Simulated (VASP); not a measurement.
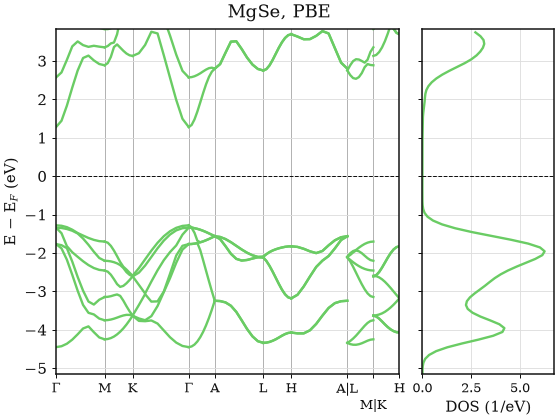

Band structure and density of states. Energies are counted from the Fermi level, put mid-gap where there is a gap. The DOS curve is built from the levels of the k mesh with Gaussians 0.55 eV wide, which also blur the band edges; ripples of that width can come from the mesh.

**What lattice type does the k path imply?**

A hexagonal (primitive) lattice: the path Γ–M–K–Γ–A–L–H–A|L–M|K–H runs through the special points of its Brillouin zone.

System: wurtzite MgSe, space group P6_3mc, 4 atoms in the cell.

```cif
data_structure
_symmetry_space_group_name_H-M 'P6_3mc'
_symmetry_Int_Tables_number 186
_cell_length_a 4.2533
_cell_length_b 4.2533
_cell_length_c 6.8678
_cell_angle_alpha 90.000
_cell_angle_beta 90.000
_cell_angle_gamma 120.000
_cell_volume 107.60
loop_
_atom_site_label
_atom_site_type_symbol
_atom_site_symmetry_multiplicity
_atom_site_Wyckoff_symbol
_atom_site_fract_x
_atom_site_fract_y
_atom_site_fract_z
_atom_site_occupancy
Mg1 Mg 2 b 0.66667 0.33333 0.49832 1
Se1 Se 2 b 0.66667 0.33333 0.87685 1
```

VASP 6.6.1; PBE, VASP PAW PBE potentials, release 64 (Mg, Se), no spin polarisation, no spin-orbit coupling, 8×8×4 k mesh, 520 eV cutoff.

**Is there a gap? Give its size, its kind and where the band edges lie.**

A semiconductor. The gap along this path is 2.56 eV and direct: both edges lie at Γ.

**Where is the tallest peak of the filled states in the window?**

Within the window shown, the tallest peak of the filled states lies 0.7 eV under the valence-band top, at about 6.3 states per eV and cell.

**How many bands meet at the valence-band top?**

The top valence level at Γ is a single band, not degenerate (spin aside). The next level lies only 0.06 eV lower.

**What are the direct gaps at L, Γ and K?**

The direct gaps are 4.85 eV at L, 2.56 eV at Γ and 5.72 eV at K.

Spin-orbit coupling is left out, which matters for Se. LDA, GGA and most meta-GGA functionals understate gaps. The usual form of MgSe is rocksalt.

Run time: the PBE band structure behind this (4 atoms in its input) needed 21 s on 4 MPI ranks of Intel Xeon 6975P-C (Granite Rapids). Launch command: `mpirun -np 4 vasp_std > vasp.out`. The host was shared with other jobs, which can slow a run.
